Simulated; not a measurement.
## Two runs on Ge

System: Ge (I4₁/amd, 2 atoms in the cell).
Method of the first run: DFT, PBE, plane waves, PAW, no spin polarisation.

The structure was built on a prototype by a generator. The geometry comes from this level: r2SCAN (a point of a series of strains). Text and figures count atoms from 1; the logs count them from 0 in places.

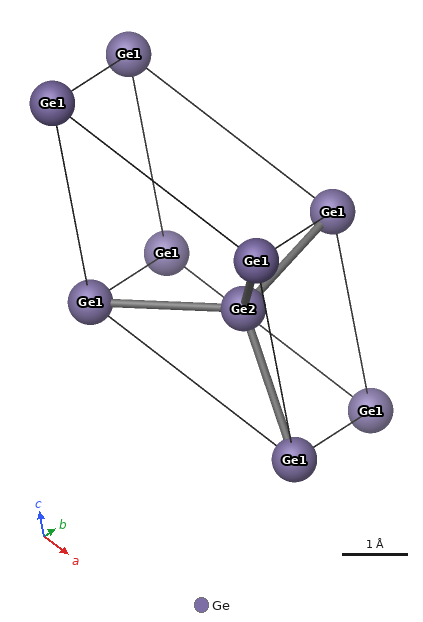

Fig. 1: The structure as given in the input (ball-and-stick view of the reduced cell, seen slightly off an axis; atoms are numbered from 1 in the order of the input). Near neighbours in the crystal (not all of them lie inside the picture): Ge has 4 Ge at 2.47 Å.

Input file, the first run:
```yaml
crystal:
  lattice:
    - [0.0, 2.8368735121, 2.8368735121]
    - [2.8936109824, 0.0, 2.8368735121]
    - [2.8936109824, 2.8368735121, 0.0]
  atoms:
    - { symbol: Ge, position: [0.0, 0.0, 0.0] }
    - { symbol: Ge, position: [0.25, 0.25, 0.25] }
kpoints:
  mp_grid: { grid: [8, 8, 8] }
  band_path:
    path:
      - [0.0, 0.0, 0.0]
      - [0.5, 0.0, 0.5]
      - [0.625, 0.25, 0.625]
      - [0.375, 0.375, 0.75]
      - [0.5, 0.5, 0.5]
      - [0.5, 0.25, 0.75]
      - [0.0, -0.010417, -0.010417]
    npoints: 1
hamiltonian:
  xc: pbe
scf:
  occupations: { method: fermi_dirac, width: 0.02 }
  n_extra_bands: 4
output:
  forces: true
  stress: true
  eigenvalues: true
  write_density: true
  write_potential: true
  elf: true
  volumetric_format: npy
```

Launched with:
```bash
dft run input.yaml --threads 4 --pin off --max-ram 4608MiB --backend cpu --events-out ev --progress --plain --runs-dir out
```

Hardware: 4 threads of Arm Neoverse V1, 24 GiB of memory available, shared host.

Output, shortened to warnings, some set-up lines, iterations and results (the first run):
```
Basis set: ecut = 420 eV, 909 PW (Γ), exchange–correlation on 54×60×60 points (8 copies of the dense FFT grid, shifted against one another)
Symmetry: 16 space group operations
k-points: 59 of 512
Initial density: superposition of atomic densities (neutral atoms: chi_scale 0, normalization atom), corrected by the library's trained network
[...]
SCF iter   1: F=—  HF=-8589.948680 eV  |F-HF|=—  |Δ(HF+E_count)|=         —  Δρ=1.42e-3  dr2=1.03e-3  ethr=1.77e-3  ⟨swp⟩=6.0  Hψ=4935  notcnv=0
SCF iter   2: F=—  HF=-8589.948439 eV  |F-HF|=—  |Δ(HF+E_count)|=   2.41e-4  Δρ=8.15e-4  dr2=2.05e-4  ethr=3.67e-6  ⟨swp⟩=2.0  Hψ=2518  notcnv=0
SCF iter   3: F=—  HF=-8589.948452 eV  |F-HF|=—  |Δ(HF+E_count)|=   1.28e-5  Δρ=2.69e-4  dr2=2.57e-5  ethr=7.32e-7  ⟨swp⟩=2.0  Hψ=1889  notcnv=0
SCF iter   4: F=—  HF=-8589.948484 eV  |F-HF|=—  |Δ(HF+E_count)|=   3.18e-5  Δρ=7.76e-5  dr2=2.33e-6  ethr=9.18e-8  ⟨swp⟩=2.0  Hψ=1301  notcnv=0
SCF iter   5: F=-8589.948487 eV  HF=-8589.948487 eV  |F-HF|=9.46e-10  |Δ(HF+E_count)|=   2.72e-6  Δρ=8.37e-6  dr2=1.82e-8  ethr=8.32e-9  ⟨swp⟩=2.0  Hψ=1891  notcnv=0
SCF iter   6: F=-8589.948487 eV  HF=-8589.948487 eV  |F-HF|=1.12e-9  |Δ(HF+E_count)|=   2.05e-8  Δρ=1.62e-6  dr2=5.94e-10  ethr=6.50e-11  ⟨swp⟩=5.0  Hψ=5834  notcnv=0
SCF 1 converged in 6 iterations: F = -8589.948487 eV  dr2 = 5.94e-10
NSCF: frozen V_eff on 7 k-points
SCF converged after 6 iterations
Free energy (F): -8589.948487 eV
Harris-Foulkes:  -8589.948487 eV  (|F-HF|=1.12e-9)
Internal energy: -8589.948301 eV  (E = F + TS)
E sigma→0 (E₀):  -8589.948394 eV
Entropy (-TS):   -0.000185 eV (-0.093 meV/atom)
Fermi energy:    8.248267 eV
--- Per-component energies (eV) ---
  E_band       = -307.265073
  E_kinetic    = 222.454160
  E_local      = -4981.140307  (includes V_loc(G=0)·N_el)
  E_nonlocal   = 836.804857
  E_hartree    = 2184.551531
  E_xc         = -150.921404
  E_vxc        = -128.919694  (∫ρ·V_xc dr)
  E_paw        = -4039.576195  (= ΣΔE_a)
  E_vpaw       = -625.569431  (= ΣTr[D̂ρ^β])
  E_aug_tail   = 0.000638  (compensation charges beyond the density's cutoff)
  E_ewald      = -2662.121582
  E_smearing   = -0.000185  (= −TS)
  E_closure    = -0.000000  (closes the sum)
  Σ components = -8589.948487   (vs F -8589.948487, Δ=0.00e0)
--- Forces (eV/Å), atoms counted from 1 ---
  atom   1  Ge    -0.00000000     0.00000000     0.00000000
  atom   2  Ge     0.00000000     0.00000000     0.00000000
  max |Σ_I F_I| component: 2.78e-17 eV/Å
--- Stress (GPa, compression-positive) ---
        0.723008       0.000000       0.000000
        0.000000       2.107934      -0.000000
        0.000000       0.000000       2.107934
  P = ⅓ Tr σ = 1.6463 GPa (16.463 kbar)
```

The input of the second run differs as follows (lines with − go, lines with + come):
```diff
-    - [0.0, 2.8368735121, 2.8368735121]
-    - [2.8936109824, 0.0, 2.8368735121]
-    - [2.8936109824, 2.8368735121, 0.0]
+    - [0.0, 2.7943204094, 2.7943204094]
+    - [2.7943204094, 0.0, 2.7943204094]
+    - [2.7943204094, 2.7943204094, 0.0]
-      - [0.0, -0.010417, -0.010417]
+      - [0.0, 0.0, 0.5]
```

Predict how the results change.

With the same functional and potentials, the second run lies 35.1 meV per atom higher. A gap of 0.30 eV opens on the mesh, where the first run has none. The pressure goes from 1.65 to 6.62 GPa. The volume per atom goes from 23.29 to 21.82 Å³. The number of SCF iterations is the same. The irreducible k-points go from 59 to 29. The plane waves at Γ go from 909 to 869.

Output, shortened to warnings, some set-up lines, iterations and results (the second run):
```
Basis set: ecut = 420 eV, 869 PW (Γ), exchange–correlation on 54×54×54 points (8 copies of the dense FFT grid, shifted against one another)
Symmetry: 48 space group operations
k-points: 29 of 512
Initial density: superposition of atomic densities (neutral atoms: chi_scale 0, normalization atom), corrected by the library's trained network
[...]
SCF iter   1: F=—  HF=-8589.878503 eV  |F-HF|=—  |Δ(HF+E_count)|=         —  Δρ=1.05e-3  dr2=3.82e-4  ethr=1.77e-3  ⟨swp⟩=6.1  Hψ=2428  notcnv=0
SCF iter   2: F=—  HF=-8589.878177 eV  |F-HF|=—  |Δ(HF+E_count)|=   3.26e-4  Δρ=7.04e-4  dr2=9.82e-5  ethr=1.37e-6  ⟨swp⟩=2.1  Hψ=1200  notcnv=0
SCF iter   3: F=—  HF=-8589.878149 eV  |F-HF|=—  |Δ(HF+E_count)|=   2.79e-5  Δρ=3.20e-4  dr2=2.05e-5  ethr=3.51e-7  ⟨swp⟩=2.0  Hψ=928  notcnv=0
SCF iter   4: F=—  HF=-8589.878188 eV  |F-HF|=—  |Δ(HF+E_count)|=   3.88e-5  Δρ=7.09e-5  dr2=1.57e-6  ethr=7.31e-8  ⟨swp⟩=2.0  Hψ=929  notcnv=0
SCF iter   5: F=—  HF=-8589.878188 eV  |F-HF|=—  |Δ(HF+E_count)|=   6.87e-8  Δρ=2.13e-5  dr2=9.18e-8  ethr=5.62e-9  ⟨swp⟩=2.0  Hψ=929  notcnv=0
SCF iter   6: F=-8589.878188 eV  HF=-8589.878188 eV  |F-HF|=8.25e-9  |Δ(HF+E_count)|=   7.20e-8  Δρ=5.12e-6  dr2=5.08e-9  ethr=3.28e-10  ⟨swp⟩=7.8  Hψ=3350  notcnv=0
SCF 1 converged in 6 iterations: F = -8589.878188 eV  dr2 = 5.08e-9
NSCF: frozen V_eff on 7 k-points
SCF converged after 6 iterations
Free energy (F): -8589.878188 eV
Harris-Foulkes:  -8589.878188 eV  (|F-HF|=8.25e-9)
Internal energy: -8589.878185 eV  (E = F + TS)
E sigma→0 (E₀):  -8589.878187 eV
Entropy (-TS):   -0.000003 eV (-0.001 meV/atom)
Fermi energy:    9.223349 eV
--- Per-component energies (eV) ---
  E_band       = -286.210555
  E_kinetic    = 224.326688
  E_local      = -4887.745239  (includes V_loc(G=0)·N_el)
  E_nonlocal   = 837.831009
  E_hartree    = 2148.136784
  E_xc         = -151.808587
  E_vxc        = -130.133021  (∫ρ·V_xc dr)
  E_paw        = -4040.221882  (= ΣΔE_a)
  E_vpaw       = -626.759714  (= ΣTr[D̂ρ^β])
  E_aug_tail   = 0.000537  (compensation charges beyond the density's cutoff)
  E_ewald      = -2720.397496
  E_smearing   = -0.000003  (= −TS)
  E_closure    = 0.000000  (closes the sum)
  Σ components = -8589.878188   (vs F -8589.878188, Δ=0.00e0)
--- Forces (eV/Å), atoms counted from 1 ---
  atom   1  Ge     0.00000000    -0.00000000     0.00000000
  atom   2  Ge     0.00000000    -0.00000000     0.00000000
  max |Σ_I F_I| component: 2.78e-17 eV/Å
--- Stress (GPa, compression-positive) ---
        6.624386      -0.000000       0.000000
       -0.000000       6.624386       0.000000
       -0.000000      -0.000000       6.624386
  P = ⅓ Tr σ = 6.6244 GPa (66.244 kbar)
```

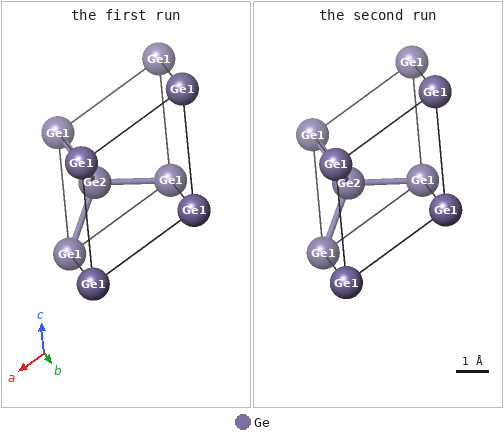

Fig. 2: The two input geometries at one scale (ball-and-stick view of the reduced cell, seen at an oblique angle). The atoms keep their places relative to the cell (all moves are under 0.005 Å). The volume changes by −6.3 %, with a = b 4.012 → 3.952 Å (−1.5 %), c 4.052 → 3.952 Å (−2.5 %), α 119.7° → 120.0°, β 119.7° → 120.0°. Among the contacts that change: Ge1–Ge2 2.473 → 2.420 Å.

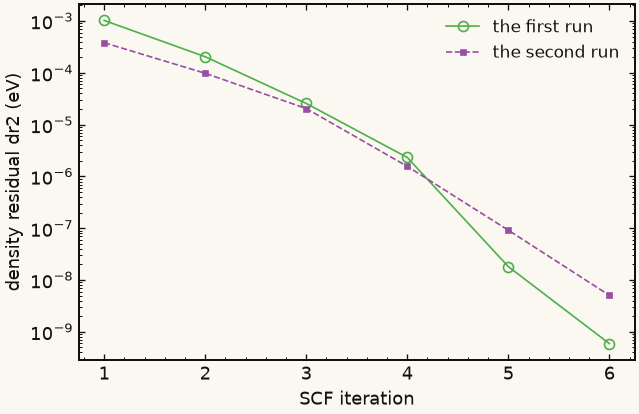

Fig. 3: Convergence of the two runs: density residual dr2 against the SCF iteration. The first run takes 6 iterations in all, and the second run takes 6.

The two runs side by side:

| quantity | the first run | the second run |
| --- | --- | --- |
| outcome | converged | converged |
| free energy per atom (eV) | −4294.9742 | −4294.9391 |
| gap on the mesh (eV) | 0.00 | 0.30 |
| pressure (GPa) | 1.65 | 6.62 |
| volume per atom (Å³) | 23.29 | 21.82 |
| largest force (eV/Å) | 0.000 | 0.000 |
| SCF iterations | 6 | 6 |
| irreducible k-points | 59 | 29 |
| plane waves at Γ | 909 | 869 |
| wall time (shared host) | 1.1 s | 0.67 s |

For the second run: The cell is under a pressure of 6.6 GPa at this level, so it is not at its volume of zero pressure.
